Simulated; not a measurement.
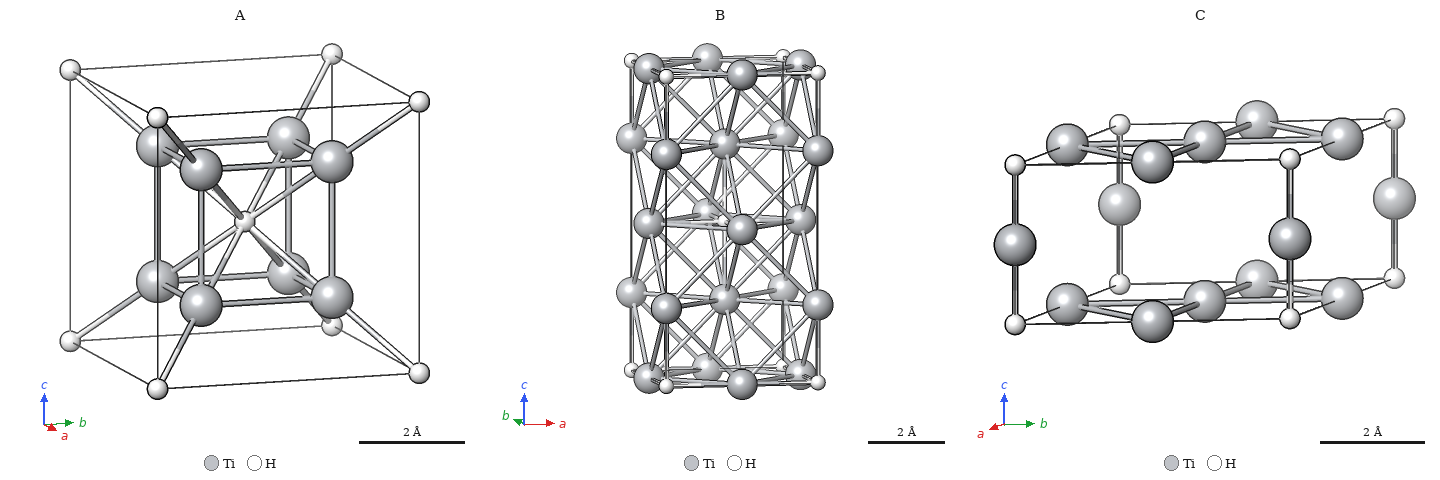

Three structures of Ti4H, each relaxed to rest (conventional cells in solid outline, small ones repeated, each panel with its own scale). Method: DFT PBE, scalar-relativistic, plane waves, PAW, without spin polarisation.

> What are the structures shown?

A: 10 atoms a cell on a body-centred cubic lattice, Im-3m; B: 10 atoms a cell on a body-centred tetragonal lattice, I4/mmm; C: 5 atoms a cell on a primitive hexagonal lattice, P6/mmm.

> Which of these is lowest in energy, and how far above it do the others lie?

B, then C (+475 meV/atom) and A (+649 meV/atom), energies at zero smearing.

> Collect the results in a table.

| panel | structure | E − E(lowest) (meV/atom) | volume (Å³/atom) | gap (eV) |
| --- | --- | --- | --- | --- |
| B | I4/mmm | 0 | 14.2 | metal |
| C | P6/mmm | 475 | 15.4 | metal |
| A | Im-3m | 649 | 14.8 | metal |

Some of these may be structure types tried for this composition rather than known phases, and the most stable form need not be among them. Gaps are taken on the k-mesh, the band path or extra points of each run.

Run times: 3 timed runs behind this (PBE cell relaxation; inputs of 5 atoms) took 5.6 s to 2.8 min of wall time each, on one thread of AMD EPYC 9R45 (Zen 5) or Intel Xeon at 2.7 GHz. The hosts were shared, and the program was a development build.
